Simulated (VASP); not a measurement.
**Energy of ZnO along an even scaling of the cell**

System: ZnO (2 atoms in the cell).
Method: Kohn-Sham DFT of a periodic cell, PBE, VASP PAW PBE potentials, recommended, no spin polarisation (VASP 6.6.1).

The 7 runs differ only in the geometry, by an even scaling of the cell at fixed fractional positions. The structure was built on a prototype by a generator; it need not be a known phase.

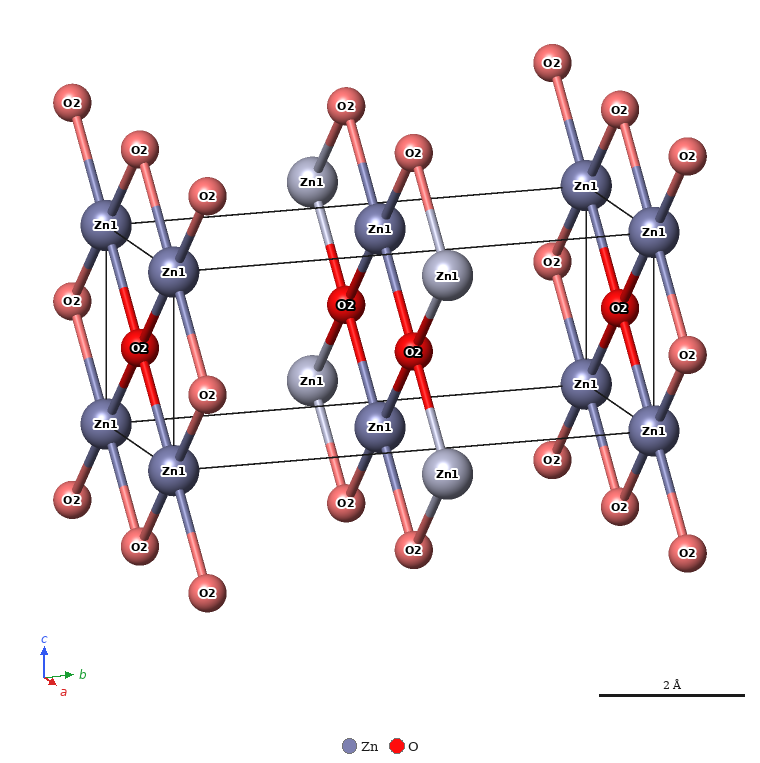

Figure 1. The structure of run 4 (ball-and-stick view of the cell 2 times as large as that of the calculation, set on its symmetry axes, seen slightly off an axis; neighbours outside the cell are drawn fainter; atoms are numbered from 1 in the order of the input).

**INCAR of run 4**
```
SYSTEM = ZnO
ALGO     = Normal         ! electronic algorithm
EDIFF    = 1E-7           ! SCF threshold, eV
ENCUT    = 520            ! plane-wave cutoff, eV
GGA      = PE             ! functional
ISIF     = 2              ! what is computed and relaxed
ISMEAR   = -1             ! smearing method
LASPH    = .True.         ! aspherical terms in the spheres
LCHARG   = .False.        ! write CHGCAR
LREAL    = .False.        ! projectors in reciprocal space
LWAVE    = .False.        ! write WAVECAR
NBANDS   = 16             ! bands
NELM     = 100            ! most SCF steps
PREC     = Accurate       ! precision mode
SIGMA    = 0.05           ! smearing width, eV
```

**KPOINTS of run 4**
```
k-points
0
Gamma
  10 10 9
  0 0 0
```

**POSCAR of run 4**
```
ZnO
1.0
    1.4332300000     -3.5270800000      0.0000000000
    1.4332300000      3.5270800000      0.0000000000
    0.0000000000      0.0000000000      2.8384900000
Zn O
1 1
Direct
    0.0000000000      0.0000000000      0.0000000000
    0.5000000000      0.5000000000      0.5000000000
```

Command:
```bash
cat potpaw_PBE.64/Zn/POTCAR potpaw_PBE.64/O/POTCAR > POTCAR
mpirun -np 1 vasp_std > vasp.out
```

Run 3 has the same physical settings and fractional positions; its lattice vectors (Å) are:
```
   1.423611   -3.503408    0.000000
   1.423611    3.503408    0.000000
   0.000000    0.000000    2.819439
```

**Results, with one run withheld**

| run | volume per atom (Å³) | free energy per atom, from the lowest run given (meV) | pressure (GPa) |
| --- | --- | --- | --- |
| 1 | 13.488 | 25.81 | 8.91 |
| 2 | 13.775 | 12.32 | 5.93 |
| 3 | 14.062 | ? | ? |
| 4 | 14.349 | 0.00 | 0.87 |
| 5 | 14.636 | 0.18 | −1.27 |
| 6 | 14.923 | 3.99 | −3.19 |
| 7 | 15.210 | 11.05 | −4.91 |

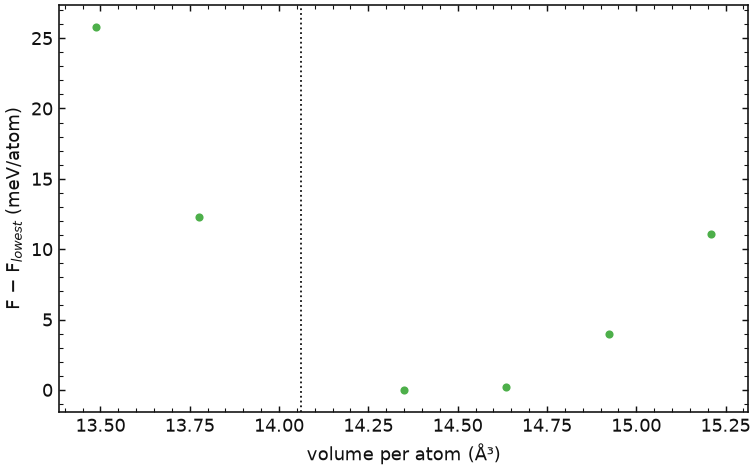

Figure 2. Free energy per atom of the runs given; the dotted line marks run 3.

Estimate the energy of run 3 from the others.

A cubic polynomial in V^(−2/3) (the Birch–Murnaghan form), fitted to the 6 runs given, misses them by at most 0.01 meV per atom. With x = V^(−2/3) − 0.16914 Å⁻², it reads F = −0.14338 + 624.62 x + 3.9147e+05 x² + 6.6558e+05 x³ (meV per atom). At run 3 it gives 3.89 meV per atom, and the run itself gives 3.90. The slope of the fit gives a pressure −dF/dV of 3.39 GPa there, and the run prints 3.26 GPa. The two needn't agree exactly: the fit is approximate, and the printed stress carries an error of its own. The fit has its minimum at 14.478 Å³ per atom, where V d²F/dV² gives 109 GPa. Cell shape and fractional positions are held, so this is the stiffness under even scaling; the relaxed bulk modulus wasn't computed and can be far lower in a crystal of layers, chains or molecules like this one.

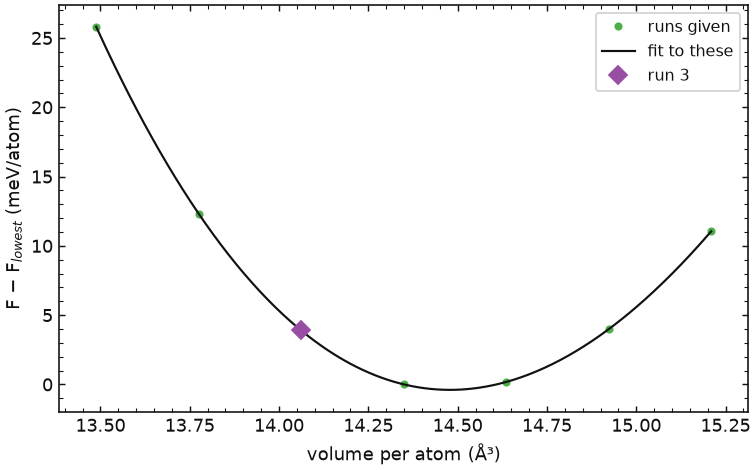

Figure 3. The fit and the withheld run.

**OSZICAR and lines of OUTCAR (run 3)**
```
N       E                     dE             d eps       ncg     rms          rms(c)
DAV:   1     0.104237305695E+03    0.10424E+03   -0.95555E+03  5024   0.154E+03
DAV:   2    -0.363781224962E+01   -0.10788E+03   -0.96915E+02  5600   0.293E+02
DAV:   3    -0.101413417997E+02   -0.65035E+01   -0.64754E+01  5768   0.743E+01
DAV:   4    -0.101840778545E+02   -0.42736E-01   -0.42734E-01  5872   0.630E+00
DAV:   5    -0.101842668129E+02   -0.18896E-03   -0.18896E-03  5968   0.371E-01    0.108E+01
DAV:   6    -0.818963416457E+01    0.19946E+01   -0.33522E+00  7104   0.578E+01    0.688E+00
DAV:   7    -0.821152300558E+01   -0.21889E-01   -0.94052E-01  5384   0.123E+01    0.396E+00
DAV:   8    -0.818891902787E+01    0.22604E-01   -0.15381E-01  5248   0.381E+00    0.744E-01
DAV:   9    -0.817983720409E+01    0.90818E-02   -0.19619E-02  7240   0.233E+00    0.151E-01
DAV:  10    -0.818028041733E+01   -0.44321E-03   -0.36743E-03  5056   0.485E-01    0.599E-02
DAV:  11    -0.818042648592E+01   -0.14607E-03   -0.90544E-05  5816   0.837E-02    0.137E-02
DAV:  12    -0.818043093804E+01   -0.44521E-05   -0.77175E-06  6032   0.262E-02    0.105E-02
DAV:  13    -0.818043021262E+01    0.72542E-06   -0.25185E-06  5808   0.165E-02    0.234E-03
DAV:  14    -0.818043014276E+01    0.69862E-07   -0.32809E-07  5752   0.885E-03
   1 F= -.81804301E+01 E0= -.81799670E+01  d E =-.926278E-03
[... from OUTCAR:]
  free energy    TOTEN  =        -8.18043014 eV
  energy without entropy =       -8.17950387  energy(sigma->0) =       -8.17996700
 E-fermi :   1.2272     XC(G=0):  -9.8744     alpha+bet : -6.6880
  free  energy   TOTEN  =        -8.1804301428 eV
  energy  without entropy=       -8.1795038652  energy(sigma->0) =       -8.17996700
```

Wall times with 2 atoms in the input: PBE single point, 27 s; PBE equation of state (6 runs), 28 to 44 s each. They ran on one MPI rank of Intel Xeon 6975P-C (Granite Rapids). This isn't a like-for-like benchmark. The hosts were shared with other jobs, which can slow a run.
